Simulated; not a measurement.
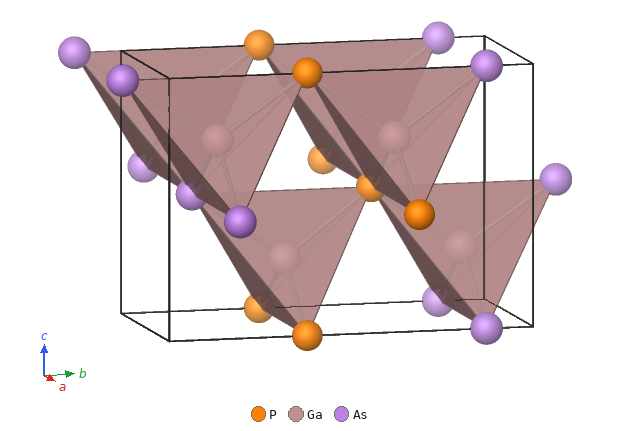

View slightly off an axis, drawn as a polyhedral model. The frame is the conventional unit cell; atoms at its boundary are shown with their periodic copies. Some neighbours outside the box are added.

Ga2AsP, space group Pmn2_1 (No. 31), a = 3.932 Å, b = 7.863 Å, c = 5.551 Å, α = 90.00°, β = 90.00°, γ = 90.00°. Starting structure: a structure type filled with these elements by a generator (whether the compound takes this form wasn't checked). Earlier steps of the study, as a rule a relaxation of our own, may have changed the cell and positions, so they can lie some per cent off the listed ones. It was run through an electronic-structure code as a DFT input.

This one geometry was computed with an electronic-structure code (DFT, plane waves, PAW) at five levels of theory: HSE06, r2SCAN, PBE0, PBE and PBE with spin-orbit coupling. It was relaxed beforehand with r2SCAN.

### Which level gives the highest pressure at this volume, and what does that say about its equilibrium volume?

Highest: PBE (2.6 GPa) and PBE with spin-orbit coupling (2.6 GPa), which points to the largest equilibrium volume. Lowest, with the smallest volume: r2SCAN (0.0 GPa). Levels within 0.5 GPa of each other can't be told apart.

### How does the band gap change with the level of theory?

PBE with spin-orbit coupling: a gap of 1.01 eV, direct; PBE: a gap of 1.06 eV, direct; r2SCAN: a gap of 1.58 eV, direct; HSE06: a gap of 2.01 eV, direct; PBE0: a gap of 2.64 eV, direct.

### Collect the results in a table.

| level | cutoff (eV) | k-mesh of the run's cell | gap (eV) | pressure (GPa) |
| --- | --- | --- | --- | --- |
| HSE06 | 420 | 4×2×4 | 2.01 | 0.8 |
| r2SCAN | 500 | 6×4×6 | 1.58 | 0.0 |
| PBE0 | 420 | 4×2×4 | 2.64 | 0.5 |
| PBE | 420 | 6×4×6 | 1.06 | 2.6 |
| PBE with spin-orbit coupling | 420 | 6×4×6 | 1.01 | 2.6 |

Gaps are taken on the k-mesh or band path of each run.

Time and hardware: 5 timed runs behind this (inputs of 8 atoms) needed 23 s to 2.2 min of wall time each (median 1.9 min), on 4 threads of Arm Neoverse V2. Among them: r2SCAN single point, 23 s; PBE band structure, 30 s; PBE0 single point, 2.2 min; HSE06 single point, 2.2 min. Launch command: `dft run input.yaml --threads 4 --pin off --max-ram 6451MiB --backend cpu --events-out ev --progress --plain --runs-dir out`. Each time covers all that its run computed. The hosts were shared with other jobs. The program was a development build.
